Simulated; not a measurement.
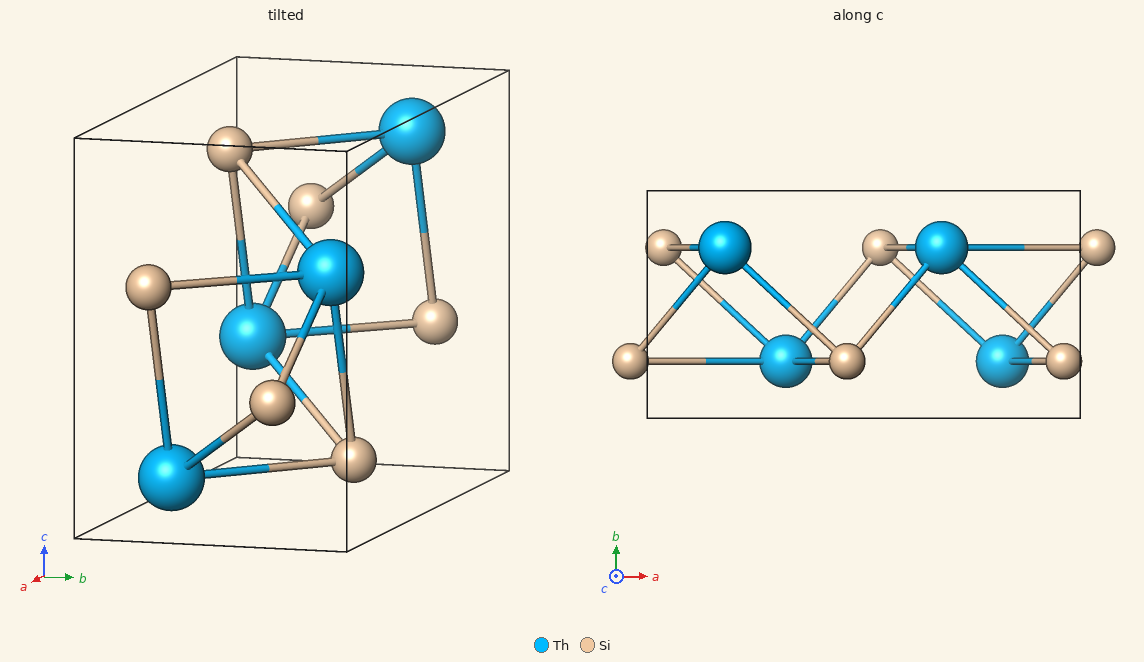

A ball-and-stick rendering, viewed slightly off an axis and along the c axis. The edges of the conventional unit cell are marked.

ThSi, space group Pnma (No. 62), a = 7.924 Å, b = 4.157 Å, c = 5.900 Å, α = 90.00°, β = 90.00°, γ = 90.00°. The structure comes from a structure type known for this compound. Earlier steps of the study may have refined or changed the cell and positions. It went into a calculation with the program.

This one geometry was computed with an electronic-structure code (DFT, plane waves, PAW) at five levels of theory: PBE with spin-orbit coupling, r2SCAN, PBEsol, LDA and PBE.

> Which level gives the highest pressure at this volume, and what does that say about its equilibrium volume?

Highest: r2SCAN (0.5 GPa), which points to the largest equilibrium volume. Lowest, with the smallest volume: LDA (-4.6 GPa). Levels within 0.5 GPa of each other can't be told apart.

> How does the band gap change with the level of theory?

All levels give a metal.

> Collect the results in a table.

| level | cutoff (eV) | k-mesh of the run's cell | gap (eV) | pressure (GPa) |
| --- | --- | --- | --- | --- |
| PBE with spin-orbit coupling | 420 | 4×8×6 | metal | -0.4 |
| r2SCAN | 500 | 4×8×6 | metal | 0.5 |
| PBEsol | 420 | 4×8×6 | metal | -3.0 |
| LDA | 420 | 4×8×6 | metal | -4.6 |
| PBE | 420 | 4×8×6 | metal | 0.0 |

Gaps are taken on the k-mesh, the band path or extra points of each run.

Wall times with 8 atoms in the input: LDA single point, 12 s; PBEsol single point, 12 s; r2SCAN single point, 26 s; PBE single point, 72 s; PBE single point with spin-orbit coupling, 2.1 min. They ran on 4 threads of Arm Neoverse V1. The times give a sense of scale, and aren't a controlled comparison. The hosts were shared, so the times are rough. The program was a development build.
